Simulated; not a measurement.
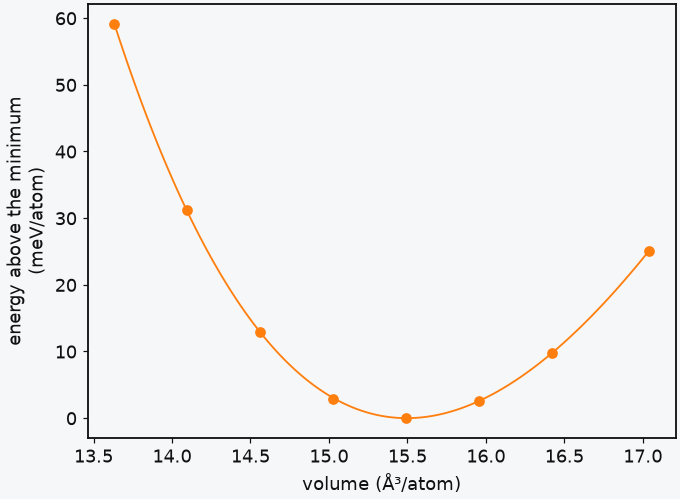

The figure shows the energy above the minimum against volume.

Method: third-order Birch-Murnaghan fit to density functional energies at scaled volumes of the given relaxed cell, shape and atoms relaxed at each volume (as far as symmetry leaves them free); energies count from the fitted minimum; plane waves with PAW datasets, Γ-centred k mesh. Level: PBE, no spin polarisation.

For which of these solids was it computed?
A. KTaO₃, Pm-3m (No. 221)
B. Zn, I4/mmm (No. 139)
C. Li, P6_3/mmc (No. 194)

B, Zn: energy above the minimum from 0.0 meV/atom to 59.1 meV/atom, V0 15.5 Å³/atom, B0 64.2 GPa. The others give: KTaO₃, energy above the minimum from 0.0 meV/atom to 138.7 meV/atom, V0 13.04 Å³/atom, B0 188 GPa; Li, energy above the minimum from 0.0 meV/atom to 15.0 meV/atom, V0 20.21 Å³/atom, B0 13.9 GPa.

Cost: 24 of the runs behind this took 3.1 s to 5.6 min of wall time each (median 24 s), on one thread of Intel Xeon at 2.5 GHz (Skylake/Cascade Lake) or Intel Xeon at 2.7 GHz. The hosts were shared with other jobs. The program was a development build.
